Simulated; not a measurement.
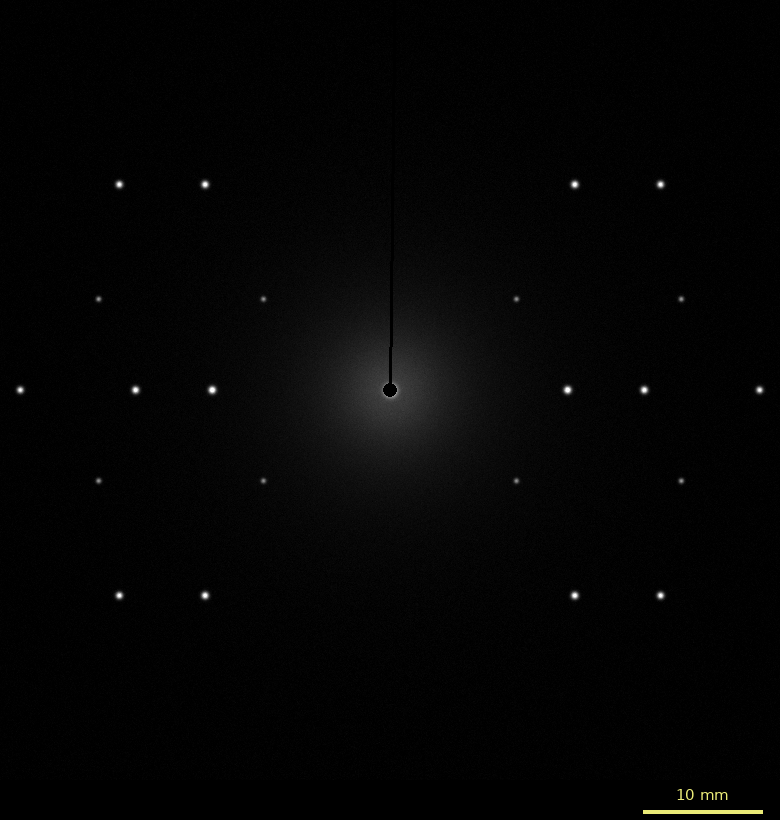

Simulated X-ray rotation photograph: Cu Kα radiation (λ = 1.5418 Å), cylindrical film of radius 28.65 mm unrolled, rotation axis vertical and normal to the beam, kinematic intensities without Lorentz or polarisation factors, the film spanning ±63° about the beam; spots down to d = 1.49 Å.

**Measure the layer lines and find the identity period along the axis.**

The first layer line lies 7.7 mm from the equator, so tan ν = 0.268, sin ν = 0.259 and the period is λ/sin ν = 5.95 Å. Further lines follow at 17.4 mm.

The crystal is CeAs, space group Fm-3m (No. 225), a = 5.95 Å. Structure: the geometry relaxed with the program, DFT, PAW plane waves, pbe; the starting structure was generated, so it need not be a known form of this composition.

**About which axis was it rotated?**

About [001] (or an equivalent direction), whose length in the conventional cell is 5.950 Å.

Time and hardware: the run behind this (2 atoms in its input) took 10 s on 2 threads (processor not recorded). Command: `dft run input.yaml --threads 2 --pin off --max-ram 3584MiB --backend cpu --events-out ev --progress --plain --runs-dir out`. The program was a development build.
